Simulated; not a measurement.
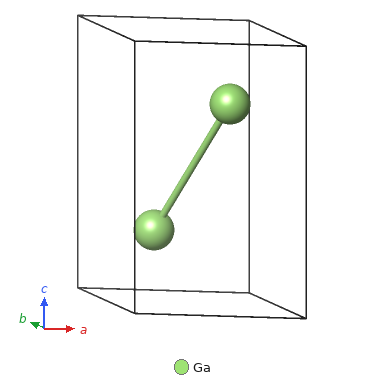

System: Ga, space group P6_3/mmc (No. 194). The picture shows the conventional cell.

Starting cell:
```yaml
crystal:
  lattice:
    - [3.03389, 0.00000, 0.00000]
    - [-1.51695, 2.62743, 0.00000]
    - [0.00000, 0.00000, 4.78880]
  atoms:
    - { symbol: Ga, position: [0.33333, 0.66667, 0.25000] }
    - { symbol: Ga, position: [0.66667, 0.33333, 0.75000] }
```

Input of one of the runs behind the figure:
```
crystal:
  lattice:
    - [2.9928876418, 0.0, 0.0]
    - [-1.4964438209, 2.5919167285, 0.0]
    - [0.0, 0.0, 4.7240826474]
  atoms:
    - { symbol: Ga, position: [0.3333333333, 0.6666666667, 0.25] }
    - { symbol: Ga, position: [0.6666666667, 0.3333333333, 0.75] }
hamiltonian:
  xc: pbe
  pseudopotentials:
    kind: paw
    paw:
      Ga: "pseudopotentials/Ga.paw"
basis:
  ecutwfc: 420
  fft_grid_basis: typed
kpoints:
  mp_grid: { grid: [13, 13, 8], shift: [0, 0, 0] }
magnetization:
  spin_polarized: false
scf:
  occupations: { method: fermi_dirac, width: 0.1 }
  lower_state_search: "off"
output:
  stress: true
```

Run as:
```bash
dft run input.yaml --threads 1 --pin off --max-ram 3584MiB --backend cpu --events-out ev --progress --plain --runs-dir out
```

Calculation: plane-wave DFT, scalar-relativistic PAW made under PBE with cores redone for the functional, no dispersion; the given relaxed cell is scaled uniformly, energy at zero smearing counts from the unscaled cell, pressure at the given Fermi-Dirac smearing is positive in compression. Level: PBE, no spin polarisation.

- wave cutoff: 420 eV
- smearing width: 0.1 eV
- k mesh: 13×13×8

V(given) is 19.09 Å³/atom.

What does the calculation give for the energy change per atom and pressure against V/V(given)? The V/V(given) takes the values 0.88, 0.92, 0.96, 1.00, 1.04, 1.08, 1.12.

A third-order Birch–Murnaghan fit gives V0 = 19.09 Å³/atom, B0 = 47.3 GPa and B′ = 5.1. The energy change per atom is 52.67 meV at V/V(given) 0.88 and 32.19 meV at 1.12; the lowest computed point is at V/V(given) 1.00 (0.00 meV), in a single well. The pressure falls from 8.35 GPa at V/V(given) 0.88 to −3.98 GPa at 1.12, and changes sign near 1.00.

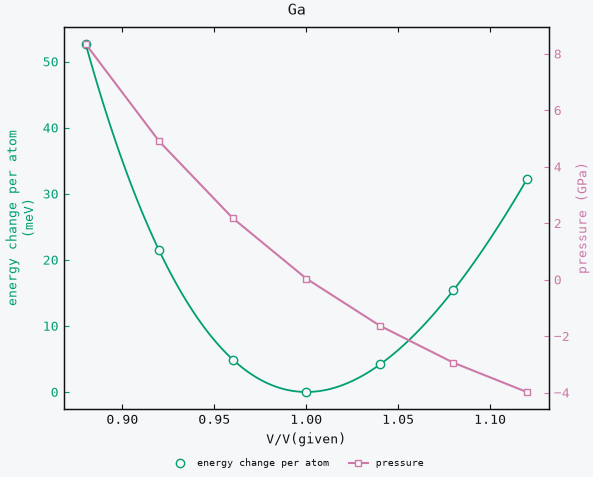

Timing: 7 timed runs behind this (PBE equation of state; inputs of 2 atoms) took 3.2 to 5.3 s of wall time each (median 4.8 s), on one thread of Intel Xeon Platinum 8259CL (Skylake/Cascade Lake). The hosts were shared, and the program was a development build.
